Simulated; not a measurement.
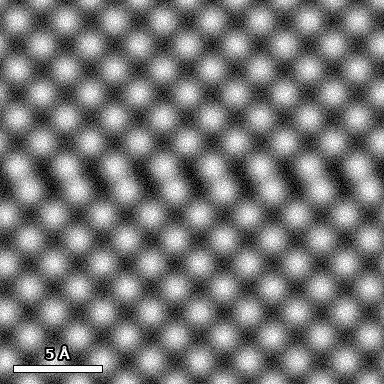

iDPC-like image of Ti (Fd-3m, No. 227) along [001]. Simulated as the projected potential of neutral atoms (B = 0.5 Å²) blurred by a 1.08 Å probe, the thin-sample limit of integrated differential phase contrast. The display is stretched by a gamma of 0.8; percentages refer to the linear signal. Shot noise was added.

One planar defect was built into the perfect crystal by geometry alone, without relaxation. Host structure: a calculation's starting geometry; the starting structure was generated, so it need not be a known form of this composition.

Q: Find the planar defect and say what kind it is.

A planar fault (a stacking fault) runs horizontally about 10 Å below the top edge. The part above it is shifted along the boundary by 1/4 of the 2.78 Å repeat of the rows (0.7 Å to the right, the same as 2.1 Å to the left); both parts keep the same orientation.

Run time: the run behind this (2 atoms in its input) needed 13 s of wall time on one thread of Intel Xeon Platinum 8259CL (Skylake/Cascade Lake). The host was shared, so the time is rough. The program was a development build.
